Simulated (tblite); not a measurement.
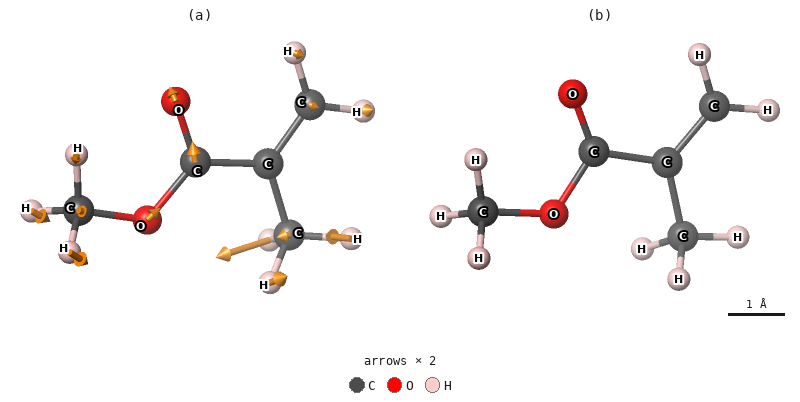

The structure of C5H8O2 before (left) and after (right) a relaxation, at one scale. The orange arrows give the displacements, 2 times their true length.

The picture is a ball-and-stick view, seen at a tilt.

All numbers below come from tblite, GFN2-xTB geometry optimisation, gas phase. 

Q: What changed between the two?

A: The energy falls by 50.5 kJ/mol in 67 geometry steps. An H atom moves most after the best rigid fit: 0.60 Å. Largest moves by element: H 0.60 Å, C 0.19 Å, O 0.16 Å. Among the contacts that change: C–O 1.270 → 1.207 Å, C–H 1.132 → 1.087 Å, C–H 1.103 → 1.077 Å, C–C 1.463 → 1.488 Å. Among the angles between lasting bonds that change: C–C–O 124.9° → 111.7°, C–C–O 117.1° → 124.6°, C–C–H 115.1° → 122.1°. Among other motions, groups turn about C–C by about 25°.
